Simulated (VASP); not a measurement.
```
CELL_PARAMETERS angstrom
2.63428 0.00000 0.00000
-1.31714 2.17272 0.00000
0.00000 0.00000 28.00000
ATOMIC_POSITIONS crystal
B 0.33206 0.66411 0.50000
N 0.66794 0.33589 0.50000
```

Changed on purpose from its base cell (strain along x +0.050, atoms relaxed).

Computed with Kohn-Sham DFT of a periodic cell, PBE with D3(BJ), VASP PAW PBE potentials, recommended (VASP).

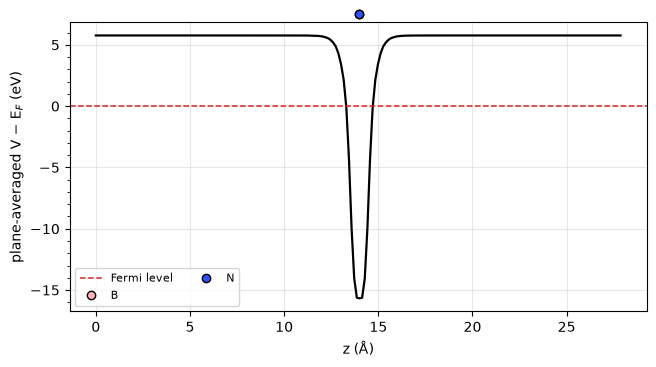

BN (slab). Plane average of the electrostatic potential energy of an electron across the slab. Circles mark the heights of the atoms.

In a PAW calculation such maps are meaningful between the atoms, not at the nuclei.

Q: How far above the Fermi level of the calculation is the vacuum level?

A: 5.8 eV. The slab has a gap, so where the Fermi level lies in it, or at its edge, is a convention, and this isn't a work function in the metallic sense.

Q: What are the slab's thickness and the vacuum gap?

A: The outermost nuclei are 0.0 Å apart, in 1 atomic plane; the rest of the cell's height, 28.0 Å, is vacuum.

Cost: the PBE+D3(BJ) single point behind this (2 atoms in its input) took 2.8 min of wall time on one MPI rank of Intel Xeon Platinum 8259CL (Skylake/Cascade Lake). The command was `mpirun -np 1 vasp_std > vasp.out`. The host was shared, so the time is rough.
